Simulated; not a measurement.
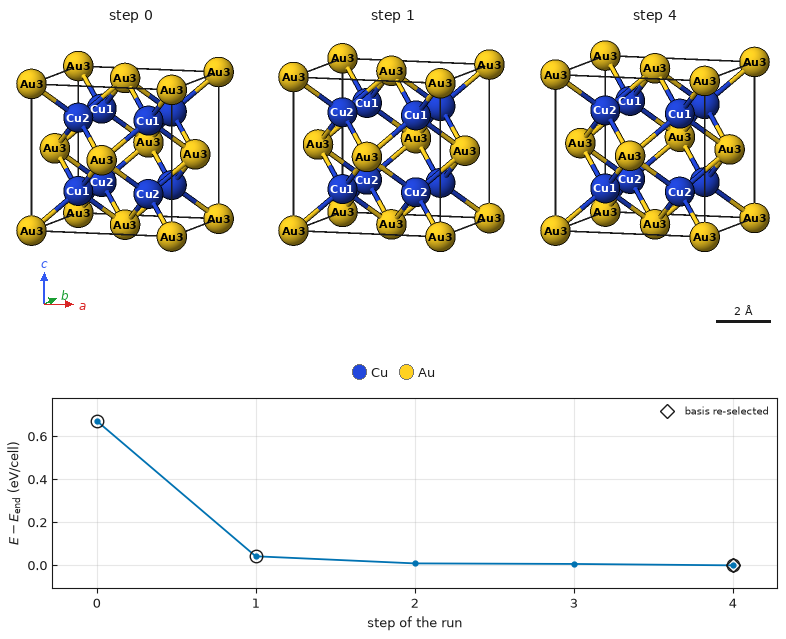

Frames of a relaxation of solid Cu$_{2}$Au (built on the fluorite_225 type) (coarse preliminary run), marked on the history of the run. The picture is a ball-and-stick view of the conventional cell (4 times the calculation's cell), seen slightly off an axis. Lengths and directions refer to the drawn axes.

Case: fluorite type (Fm-3m, No. 225).

Theory: DFT PBE, scalar-relativistic, plane waves, PAW.

Input
```yaml
crystal:
  lattice:
    - [0.0, 2.781655875, 2.781655875]
    - [2.781655875, 0.0, 2.781655875]
    - [2.781655875, 2.781655875, 0.0]
  atoms:
    - { symbol: Cu, position: [0.25, 0.25, 0.25] }
    - { symbol: Cu, position: [0.75, 0.75, 0.75] }
    - { symbol: Au, position: [0.0, 0.0, 0.0] }
basis:
  ecutwfc: 420
kpoints:
  mp_grid: { grid: [6, 6, 6] }
hamiltonian:
  xc: pbe
scf:
  occupations: { method: gaussian, width: 0.1 }
  lower_state_search: "off"
output:
  forces: true
  stress: true
  eigenvalues: true
relax:
  adjacent_minimum: "off"
  f_tol: 0.04
  max_steps: 70
  cell: { stress_tol: 0.4 }
```

Command:
```bash
dft run input.yaml --threads 1 --pin off --max-ram 2560MiB --backend cpu --events-out ev --progress --plain --runs-dir out
```

> What happens along the run?

Over 3 accepted moves (4 points after the start) the energy falls by 0.672 eV per cell of the calculation. All forces vanish by symmetry, so only the cell relaxes. Pressure: 29.69 GPa at the start and 0.14 GPa at the end. The SCF was repeated once at an unchanged geometry on a basis and grid sized afresh for the cell, which shifted the energy by 6.5 meV per cell of the calculation at most. The atoms keep their places relative to the cell (all moves are under 0.005 Å). The drawn cell changes as follows: a = b = c 5.563 → 5.916 Å (+6.3 %); the volume changes by +20.2 %. Among the contacts that change: Cu1–Au3 2.409 → 2.562 Å. The space group stays Fm-3m (No. 225). Energy changes below include the shifts from bases selected anew. From step 0 to 1: volume +14.8 %, energy −0.630 eV per cell of the calculation. From step 1 to 4: volume +4.8 %, energy −42.2 meV per cell of the calculation.

```csv
step,"E − E(0), meV/atom","pressure, GPa","volume, Å³/atom",note
0,0.00,29.69,14.349,
1,-209.95,5.32,16.468,
2,-220.98,1.43,17.017,
3,-221.84,-0.06,17.253,
4,-224.01,0.14,17.253,"same geometry, new basis"
```

The PBE cell relaxation behind this (3 atoms in its input) took 9.8 s (wall time) on one thread of Arm Neoverse V1, with a peak memory of 0.33 GiB. The host was shared, and the program was a development build.
